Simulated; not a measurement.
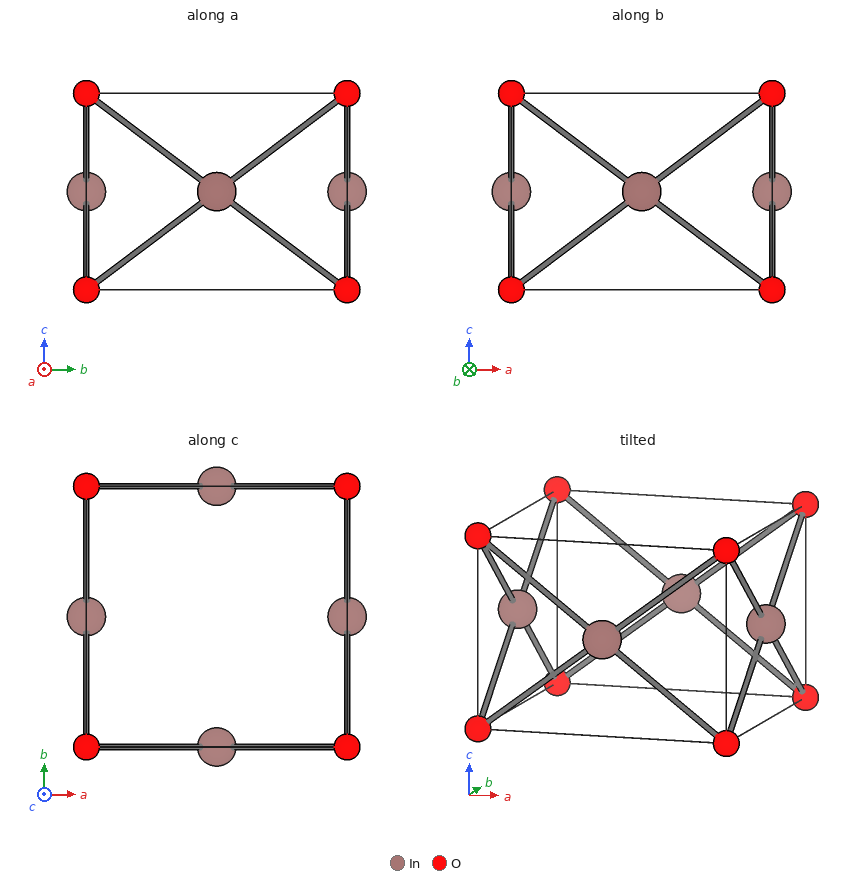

A ball-and-stick rendering, viewed along the a axis, along the b axis, along the c axis and slightly off an axis. Lines trace the edges of the conventional unit cell.

Lattice parameters: a = 4.3121 Å, b = 4.3121 Å, c = 3.2493 Å, α = 90.000°, β = 90.000°, γ = 90.000°.

### Turn the picture into a CIF in P1 with every atom of the cell.

```cif
data_structure
_symmetry_space_group_name_H-M 'P 1'
_symmetry_Int_Tables_number 1
_cell_length_a 4.3121
_cell_length_b 4.3121
_cell_length_c 3.2493
_cell_angle_alpha 90.000
_cell_angle_beta 90.000
_cell_angle_gamma 90.000
_cell_volume 60.42
loop_
_atom_site_label
_atom_site_type_symbol
_atom_site_fract_x
_atom_site_fract_y
_atom_site_fract_z
_atom_site_occupancy
In1 In 0.5000 0.0000 0.5000 1
In2 In 0.0000 0.5000 0.5000 1
O1 O 0.0000 0.0000 0.0000 1
```

Source of the structure: a structure type filled with these elements by a generator (whether the compound takes this form wasn't checked). Earlier steps of the study may have refined or changed the cell and positions. It went into a calculation with the program.

The PBE single point behind this (3 atoms in its input) took 5.6 s (wall time) on one thread of Arm Neoverse V2, with a peak memory of 0.33 GiB. The command was `dft run input.yaml --threads 1 --pin off --max-ram 2048MiB --backend cpu --events-out ev --progress --plain --runs-dir out`. The host was shared, so the time is rough. The program was a development build.
